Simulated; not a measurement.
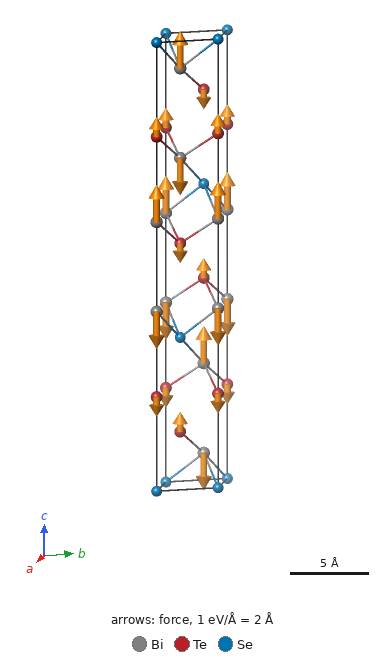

Starting geometry of crystalline Bi2Te2Se (built on the tetradymite type) with the computed forces as orange arrows. Style: ball-and-stick. Shown: the conventional cell (3 times the calculation's cell), from a free direction. Lengths and directions refer to the drawn axes.

Method: DFT, PBE-D3(BJ), plane waves, PAW. Settings: plane-wave cutoff 420 eV; k-point mesh 6 × 6 × 6; occupations fermi dirac; smearing width 0.02 eV; no spin polarisation; cell and atoms relaxed; force threshold 0.005 eV/Å.

Is this structure relaxed? If not, where do the atoms go?

It isn't relaxed: the largest force vector, on Bi atoms, is 1.22 eV/Å. The final displacements follow the starting forces only in part (cosine between the two patterns 0.63). Over 6 accepted moves (7 points after the start) the energy falls by 0.167 eV per cell of the calculation. Largest force component: 1.2 eV/Å at the start, 0.00035 eV/Å at the end. The pressure goes from 2.07 to 0.00 GPa. At 1 point the geometry stayed and the basis and grid were re-selected for the new cell (energy shift of 0.7 meV per cell of the calculation at most each time). The largest moves relative to the cell, 0.15 Å, are those of Bi atoms. By element the largest moves are Bi 0.15 Å, Te 0.06 Å. Se stays in place. Cell: a = b 4.273 → 4.298 Å (+0.6 %), c 29.235 → 29.744 Å (+1.7 %). Volume +2.9 %. Among the contacts that change: Bi–Te 2.972 → 3.050 Å, Bi–Se 3.144 → 3.084 Å. Among the angles between lasting bonds that change: Te–Bi–Se 175.6° → 179.1°, Bi–Se–Bi 94.4° → 91.7°, Bi–Se–Bi 85.6° → 88.3°. The space group stays R-3m (No. 166).

Time and hardware: the PBE-D3(BJ) relaxation behind this (5 atoms in its input) took 31 s of wall time on 4 threads of Arm Neoverse V2, with a peak memory of 0.65 GiB. The command was `dft run input.yaml --threads 4 --pin off --max-ram 7372MiB --backend cpu --events-out ev --progress --plain --runs-dir out`. The host was shared, and the program was a development build.
